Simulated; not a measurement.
# Single-point calculation, with input and output: NiS (part 3 of 3)

Continued. System: NiS (4 atoms in the cell). Method: DFT, PBE, plane waves, PAW, Ueff = 4 eV on Ni d, spin-polarised; cutoff 420 eV, 6×6×4 k-mesh, Methfessel–Paxton smearing of 0.005 eV, collinear spins. The structure is a cell in which some sites were substituted by a generator.

Geometry of the input (Å; fractional positions):
```
1.7347  3.0280  -0.0080
-1.7484  3.0359  0.0053
-0.0195  -0.0022  5.0753
Ni 0.9963  0.0200  0.9998
Ni 0.0198  0.9900  0.4981
S  0.3191  0.3249  0.2284
S  0.6602  0.6641  0.7536
```

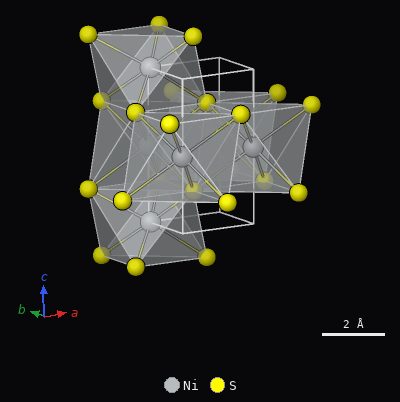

**Figure 1.** The input geometry (polyhedral view of the cell of the calculation, set on other vectors, seen slightly off an axis; polyhedra are completed across the faces of the cell).

What the program printed, continued:
```
SCF iter  46: F=-13481.486988 eV  HF=-13481.486988 eV  |F-HF|=1.79e-8  |Δ(HF+E_count)|=   6.13e-8  S|Δr|=    0.00e0  Δρ=5.40e-6 (↑2.08e-6 ↓5.40e-6)  dr2=1.98e-8  dr2_m=2.30e-9  M=0.000 μB ∫|m|=2.709 μB  ethr=1.33e-10  ⟨swp⟩=4.2  Hψ=15051  notcnv=0
SCF 1 converged in 46 iterations: F = -13481.486988 eV  dr2 = 1.98e-8
  greatest PAW one-centre occupation: 1.002 electrons in one spin orbital (limit 2), on the Ni atom at site 1 (counted from 0), in its partial waves of l = 1
this state was not tested for a lower state beside it, because cold or Methfessel-Paxton smearing, or corrected tetrahedra, fill the levels in a way that the test cannot read (fill_not_monotonic; see scf.lower_state_search)
SCF converged after 46 iterations
Magnetization: 0.0000 μB (24.0000 up, 24.0000 down)
Absolute magnetization: 2.7105 μB (∫|ρ↑−ρ↓|, with the PAW one-centre terms)
Spin contamination: 1.4563 ħ² per cell (⟨S²⟩ above its minimum at these occupations)
Per-site moments (μB) at R_I (Å): [(-1.1431464281229127, 0.9192090338399278), (1.1884734388126736, 0.9561400830836722), (-0.013603091003256311, 0.9192090338399278), (-0.005085245877641149, 0.9524163675652999)]
Free energy (F): -13481.486988 eV
Harris-Foulkes:  -13481.486988 eV  (|F-HF|=1.79e-8)
Internal energy: -13481.486988 eV  (E = F + TS)
E sigma→0 (E₀):  -13481.486988 eV
Fermi energy:    13.244553 eV
Step filling:    the computed levels leave a gap of 0.4614 eV = 92.3 smearing widths at the electron count; against every level under it full and every level over it empty, smearing changes F+E_penalty+E_count by +0.00e0 meV and its σ→0 estimate by +0.00e0 meV
--- Per-component energies (eV) ---
  E_band       = -722.721091
  E_kinetic    = 780.436392
  E_local      = -9010.197590  (includes V_loc(G=0)·N_el)
  E_nonlocal   = 1341.668763
  E_hartree    = 3831.113855
  E_xc         = -363.813541
  E_vxc        = -393.732517  (∫ρ·V_xc dr)
  E_hubbard    = 2.547983  (on-site DFT+U / exact-exchange correction)
  E_vhub       = -29.529192  (the Hubbard potential's part of the band-sum identity)
  E_paw        = -4468.337455  (= ΣΔE_a)
  E_vpaw       = -1073.586387  (= ΣTr[D̂ρ^β])
  E_aug_tail   = 0.000032  (compensation charges beyond the density's cutoff)
  E_ewald      = -5594.905428
  E_smearing   = -0.000000  (= −TS)
  E_closure    = -0.000000  (closes the sum)
  Σ components = -13481.486988   (vs F -13481.486988, Δ=0.00e0)
--- Forces (eV/Å), atoms counted from 1 ---
  atom   1  Ni     0.12843073    -0.84822593    -0.39368524
  atom   2  Ni    -0.23375691    -0.47844781    -0.11236699
  atom   3  S      0.03283261     0.93489271     1.06742271
  atom   4  S      0.07249359     0.39178031    -0.56137132
  max |Σ_I F_I| component: 8.36e-7 eV/Å
--- Stress (GPa, compression-positive) ---
        8.346533       0.430059       0.994231
        0.430091       9.211047       1.054825
        0.994140       1.054784      16.497243
  P = ⅓ Tr σ = 11.3516 GPa (113.516 kbar)
--- Band table (eV; the first three rows and the last of 144) ---
  k-point 0 ↑: bands = ["-91.1397", "-89.6915", "-51.5485", "-51.5400", "-51.5291", "-50.1462", "-50.1301", "-50.1191", "-2.3484", "0.0506", "5.7632", "7.0400", "7.0907", "7.7991", "8.3562", "8.3969", "9.0052", "9.1499", "10.2345", "10.4463", "11.0802", "11.4637", "12.0008", "12.7865", "14.4770", "14.6453", "17.1974", "18.1511", "19.7155", "19.9564"]
  k-point 1 ↑: bands = ["-91.1394", "-89.6912", "-51.5481", "-51.5396", "-51.5291", "-50.1462", "-50.1301", "-50.1206", "-1.8614", "-0.8271", "6.7951", "7.2012", "7.4093", "7.9918", "8.4457", "8.5429", "8.6807", "8.9680", "9.6786", "9.9709", "10.6627", "11.3414", "12.2149", "12.6539", "14.4088", "14.5109", "18.0829", "18.7347", "19.8952", "20.0560"]
  k-point 2 ↑: bands = ["-91.1394", "-89.6912", "-51.5481", "-51.5396", "-51.5291", "-50.1462", "-50.1301", "-50.1206", "-1.8631", "-0.8244", "6.8190", "7.1722", "7.3878", "7.9692", "8.3505", "8.6207", "8.8144", "8.8965", "9.6898", "10.0149", "10.7424", "11.1749", "12.3740", "12.5019", "14.3095", "14.6424", "18.0880", "18.7089", "19.8283", "20.0601"]
  k-point 71 ↓: bands = ["-91.1616", "-89.6227", "-51.6008", "-51.5828", "-51.5077", "-50.0793", "-50.0551", "-50.0519", "-0.5645", "-0.1117", "5.4213", "6.7174", "7.0763", "7.6990", "8.0528", "8.6657", "8.8347", "9.0598", "9.2476", "9.7055", "9.9556", "10.2409", "11.2468", "11.7745", "14.1213", "14.4453", "17.5000", "17.9068", "18.7941", "20.4152"]
Occupation matrices written to [file]
```

Results in brief:

- outcome: converged
- space group (tolerance 0.01 Å): P1 (1)
- electrons treated: 48
- free energy: −13481.4870 eV
- Fermi energy: 13.245 eV
- gap on the k-point mesh: 0.46 eV
- net moment of the cell: 0.00 μB
- integrated absolute moment: 2.71 μB
- pressure: 11.35 GPa
- largest force (length of the vector): 1.419 eV/Å
- hardware: 1 thread of AMD EPYC (Zen 5), 192 GiB of memory available, shared host
- wall time: 56 s
- peak memory: 0.66 GiB

Remarks:

Settings chosen away from the usual ones: hamiltonian.hubbard set to {"sites": [{"species": "Ni", "l": "d", "u_eff": 4.0}], "double_counting": "fll"}; scf.occupations.method set to methfessel_paxton (from fermi_dirac); scf.occupations.width set to 0.005; basis.ecutrho_ratio set to 12. Warnings of the run: spin is on but no starting moments are given; the state was not tested for a lower one.
